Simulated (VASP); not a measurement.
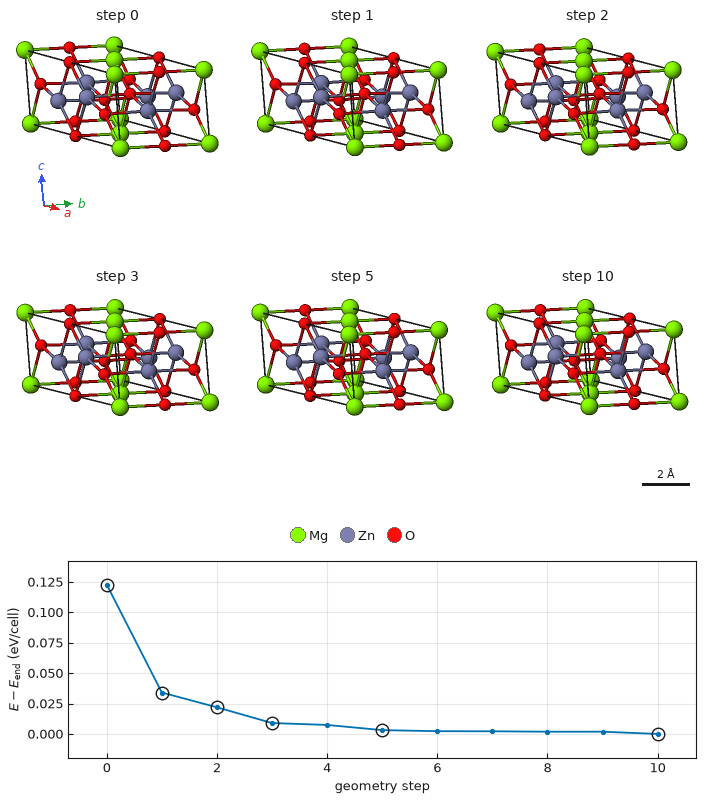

Frames of a relaxation of a crystal of MgZn₂O₃ (a generated structure, set up in C2/m), marked on the history of the run. The picture is a ball-and-stick view of the conventional cell (2 times the calculation's cell), seen slightly off an axis. Lengths and directions refer to the drawn axes.

The run lets cell and atoms move.

Theory: VASP, Kohn-Sham DFT of a periodic cell, PBE, VASP PAW PBE potentials, recommended.

The input:
```
PREC = Normal ; ENCUT = 520
EDIFF = 1E-4 ; ISMEAR = 0
SIGMA = 0.15 ; LREAL = False
LASPH = True ; NELM = 60
ALGO = Fast ; ISIF = 3
LWAVE = False ; LCHARG = False
GGA = PE ; IBRION = 2
NSW = 24 ; EDIFFG = -0.08
```

Command:
```bash
cat potpaw_PBE.64/Mg/POTCAR potpaw_PBE.64/Zn/POTCAR potpaw_PBE.64/O/POTCAR > POTCAR
mpirun -np 1 vasp_std > vasp.out
```

**Describe the path.**

Over 10 geometry steps the energy falls by 0.123 eV per cell of the calculation. The largest force component goes from 0.92 to 0.059 eV/Å. The pressure goes from −2.40 to 0.03 GPa. The largest moves relative to the cell, 0.083 Å, are those of Zn atoms. By element the largest moves are Zn 0.083 Å, O 0.046 Å. Mg stays in place. Cell: a 9.681 → 9.556 Å (−1.3 %), b 4.215 → 4.254 Å (+0.9 %), c 3.207 → 3.136 Å (−2.2 %), β 101.3° → 100.1°. Volume −2.2 %. Among the contacts that change: O–Zn 2.280 → 2.141 Å, O–Zn 2.193 → 2.165 Å, Mg–O 2.118 → 2.096 Å, Mg–O 2.108 → 2.127 Å. Among the angles between lasting bonds that change: Zn–O–Zn 170.2° → 177.2°, O–Zn–O 170.2° → 177.2°, Zn–O–Zn 85.1° → 88.6°. The space group stays C2/m (No. 12). It ran on 1 thread of AMD EPYC 9R45 96-Core Processor (Zen 5) (shared host). From step 0 to 1: Zn atoms move most (0.04 Å), volume −2.3 %, energy −88.7 meV per cell of the calculation. From step 1 to 2: Zn atoms move most (0.03 Å), volume −1.4 %, energy −12.1 meV per cell of the calculation. From step 2 to 3: Zn atoms move most (0.02 Å), volume +2.1 %, energy −12.9 meV per cell of the calculation. From step 3 to 5: volume −0.4 %, energy −5.8 meV per cell of the calculation. From step 5 to 10: Zn atoms move most (0.02 Å), volume −0.2 %, energy −3.1 meV per cell of the calculation.

```json
{"step": "0", "E − E(0), meV/atom": "0.00", "largest force component, eV/Å": "0.9182", "pressure, GPa": "-2.40", "volume, Å³/atom": "10.694"}
{"step": "1", "E − E(0), meV/atom": "-14.78", "largest force component, eV/Å": "0.4178", "pressure, GPa": "0.90", "volume, Å³/atom": "10.447"}
{"step": "2", "E − E(0), meV/atom": "-16.81", "largest force component, eV/Å": "0.1672", "pressure, GPa": "2.88", "volume, Å³/atom": "10.304"}
{"step": "3", "E − E(0), meV/atom": "-18.96", "largest force component, eV/Å": "0.2176", "pressure, GPa": "-1.04", "volume, Å³/atom": "10.521"}
{"step": "4", "E − E(0), meV/atom": "-19.22", "largest force component, eV/Å": "0.1366", "pressure, GPa": "0.02", "volume, Å³/atom": "10.463"}
{"step": "5", "E − E(0), meV/atom": "-19.93", "largest force component, eV/Å": "0.0973", "pressure, GPa": "0.16", "volume, Å³/atom": "10.480"}
{"step": "6", "E − E(0), meV/atom": "-20.08", "largest force component, eV/Å": "0.0841", "pressure, GPa": "-0.92", "volume, Å³/atom": "10.491"}
{"step": "7", "E − E(0), meV/atom": "-20.09", "largest force component, eV/Å": "0.0922", "pressure, GPa": "1.40", "volume, Å³/atom": "10.431"}
{"step": "8", "E − E(0), meV/atom": "-20.15", "largest force component, eV/Å": "0.0901", "pressure, GPa": "0.77", "volume, Å³/atom": "10.457"}
{"step": "9", "E − E(0), meV/atom": "-20.15", "largest force component, eV/Å": "0.0915", "pressure, GPa": "0.52", "volume, Å³/atom": "10.463"}
{"step": "10", "E − E(0), meV/atom": "-20.46", "largest force component, eV/Å": "0.0585", "pressure, GPa": "0.03", "volume, Å³/atom": "10.461"}
```

Run time: the PBE cell relaxation behind this (6 atoms in its input) needed 87 s of wall time on one MPI rank of AMD EPYC 9R45 (Zen 5). The machine was shared with other jobs, which can slow a run.
